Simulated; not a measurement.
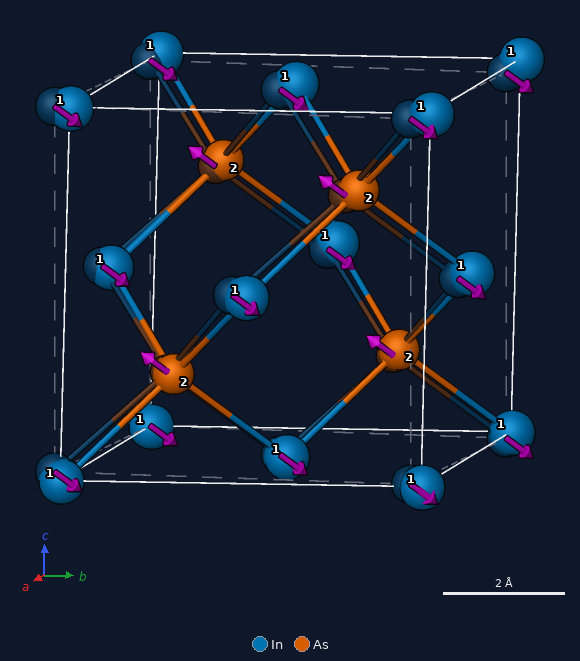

Solid InAs (built on the zincblende type) at its r2SCAN-relaxed geometry, drawn pale, and a changed version of it, drawn solid. The purple arrows show how the atoms are displaced (without the part that the change of the cell carries along), magnified 20 times. Style: ball-and-stick. Shown: the conventional cell (4 times the calculation's cell), slightly off an axis. Lengths and directions refer to the drawn axes.

These are results of an electronic-structure code, DFT, PBE, plane waves, PAW, not measurements. (plane-wave cutoff 420 eV; k-point mesh 8 × 8 × 8; occupations fermi dirac; smearing width 0.02 eV; no spin polarisation)

Question: Describe the change and its computed effect.

Answer: The cell is strained by −2.2 % along [1 −1 1] and +4.0 % across it (volume +5.7 %). The atoms and the free axis were relaxed with r2SCAN under that strain, and this is a single point on that geometry. Near-neighbour distances before and after: As–In 2.645 → 2.653 to 2.713 Å. The space group (tolerance 0.01 Å) goes from F-43m (No. 216) to R3m (No. 160). Energy change: +9.6 meV per atom. The pressure goes from 2.0 to −0.8 GPa. The principal stresses (compression positive) are 1.8 GPa along [1 −1 1] and −2.1 GPa across it. The largest forces, 0.022 eV/Å, act on In1 and As2.

Time and hardware: of two timed runs behind this (PBE single point; inputs of 2 atoms), the shorter needed 1.4 s of wall time and the longer 2.9 s, on 2 threads of AMD EPYC 7R13 (Zen 3). Launch command: `dft run input.yaml --threads 2 --pin off --max-ram 20275MiB --backend cpu --events-out ev --progress --plain --runs-dir out`. The hosts were shared, and the program was a development build.
